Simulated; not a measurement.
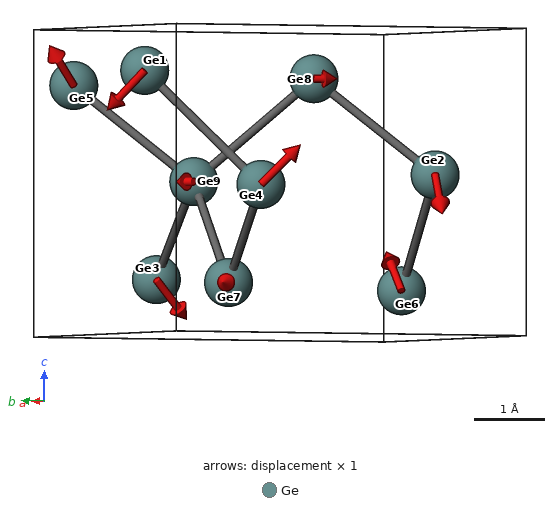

A relaxation of solid Ge (a generated structure, set up in P3_212) (coarse preliminary run). The starting structure is drawn; red arrows show the displacements (the part carried along by the change of the cell is left out), at their true length.

Style: ball-and-stick. Shown: the cell of the calculation, from a free direction.

These are results of DFT PBE, scalar-relativistic, plane waves, PAW, not measurements.

Input
```yaml
crystal:
  lattice:
    - [7.27260876, 0.0, 0.0]
    - [-3.63630438, 6.29826394, 0.0]
    - [0.0, 0.0, 4.40823815]
  atoms:
    - { symbol: Ge, position: [0.24612558, 0.98969764, 0.85275529] }
    - { symbol: Ge, position: [0.01030236, 0.25642794, 0.51942196] }
    - { symbol: Ge, position: [0.74357206, 0.75387442, 0.18608862] }
    - { symbol: Ge, position: [0.01030236, 0.75387442, 0.48057804] }
    - { symbol: Ge, position: [0.74357206, 0.98969764, 0.81391138] }
    - { symbol: Ge, position: [0.24612558, 0.25642794, 0.14724471] }
    - { symbol: Ge, position: [0.25207499, 0.74792501, 0.16666667] }
    - { symbol: Ge, position: [0.25207499, 0.50414997, 0.83333333] }
    - { symbol: Ge, position: [0.49585003, 0.74792501, 0.5] }
basis:
  ecutwfc: 420
kpoints:
  mp_grid: { grid: [3, 3, 4] }
hamiltonian:
  xc: pbe
scf:
  occupations: { method: gaussian, width: 0.1 }
  lower_state_search: "off"
output:
  forces: true
  stress: true
  eigenvalues: true
relax:
  adjacent_minimum: "off"
  f_tol: 0.04
  max_steps: 70
  cell: { stress_tol: 0.4 }
```

Run as
```bash
dft run input.yaml --threads 1 --pin off --max-ram 2560MiB --backend cpu --events-out ev --progress --plain --runs-dir out
```

Q: What did the optimiser do to the structure, and how much energy did it gain?

A: After 13 accepted moves (15 points after the start) the energy has fallen by 494 meV per atom. Largest force component: 1.4 eV/Å at the start, 0.03 eV/Å at the end. Pressure: 18.23 GPa at the start and 0.32 GPa at the end. The line search rejected the trial step at point 11 of the run, counted from 0. At 1 point the geometry stayed and the basis and grid were re-selected for the new cell (energy shift of 2.4 meV per atom at most each time). The largest moves relative to the cell, 0.82 Å, are those of Ge1, Ge2, Ge3, Ge4, Ge5 and Ge6. Ge2 goes roughly along [−1 0 −1]. The volume changes by −8.6 %, with a = b 7.273 → 6.482 Å (−10.9 %), c 4.408 → 5.069 Å (+15.0 %). Some distances before and after: Ge1–Ge6 3.665 → 2.730 Å, Ge1–Ge5 3.622 → 2.715 Å, Ge1–Ge8 3.721 → 2.891 Å, Ge1–Ge6 (another image) 2.334 → 2.930 Å. New near contacts form: Ge1–Ge5 (3.62 → 2.71 Å), Ge1–Ge6 (3.67 → 2.73 Å), Ge2–Ge4 (3.62 → 2.71 Å), Ge2–Ge5 (3.67 → 2.73 Å). Bond angles that change, for instance: Ge5–Ge2–Ge8 108.3° → 61.3°, Ge2–Ge8–Ge6 92.4° → 138.3°, Ge6–Ge2–Ge8 98.6° → 74.6°. The space group stays P3_212 (No. 153). The run took 82 s on 1 thread of AMD EPYC 9R45 96-Core Processor (Zen 5), with other jobs on the host, peak memory 0.51 GiB.
